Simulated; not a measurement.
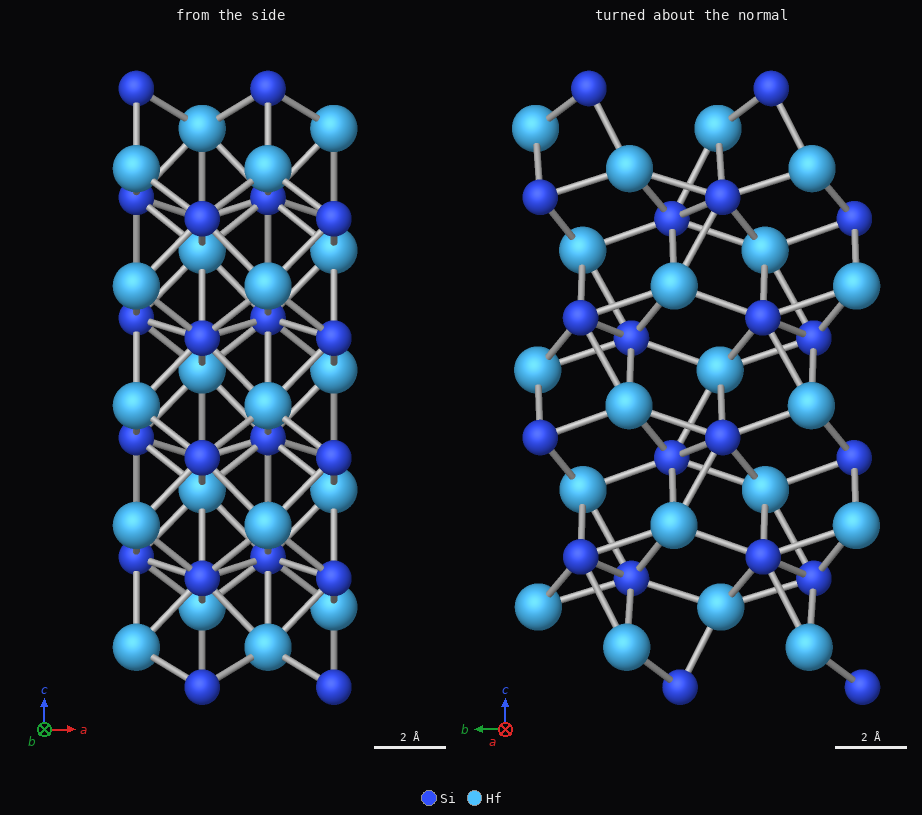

A ball-and-stick picture of a periodic slab, seen from the side and turned about the normal. The surface normal points up in side views; the vacuum is left out. 2×2 cells are drawn in the plane, with atoms at the edges repeated.

The cell holds 10 Hf, 10 Si. The slab was cut from bulk HfSi (Pnma).

### Name the terminations.

The top face ends in Si, the bottom face in Si. The two faces are alike.

### What is its extent along the surface normal?

About 17 Å from the lowest to the highest atom.

### On which plane does the slab lie?

(1 0 0).

Calculation details: unnamed code, DFT PBE+D3(BJ), scalar-relativistic, plane waves, PAW; an energy cutoff of 420 eV, k-grid 9×7×1, Gaussian smearing of 0.1 eV, no spin polarisation.

### What work functions does the calculation give?

4.63 eV on both faces.

The initial geometry was a structure type filled with these elements by a generator (whether the compound takes this form wasn't checked); a slab was cut from it. The atoms were relaxed in a fixed cell with the program, DFT PBE+D3(BJ), scalar-relativistic, plane waves, PAW.

Cost: the PBE+D3(BJ) relaxation behind this (20 atoms in its input) needed 16 min of wall time on 4 threads of Arm Neoverse V1, with a peak memory of 3.3 GiB. Launch command: `dft run input.yaml --threads 4 --pin off --max-ram 9216MiB --backend cpu --events-out ev --progress --plain --runs-dir out`. The host was shared with other jobs. The program was a development build.
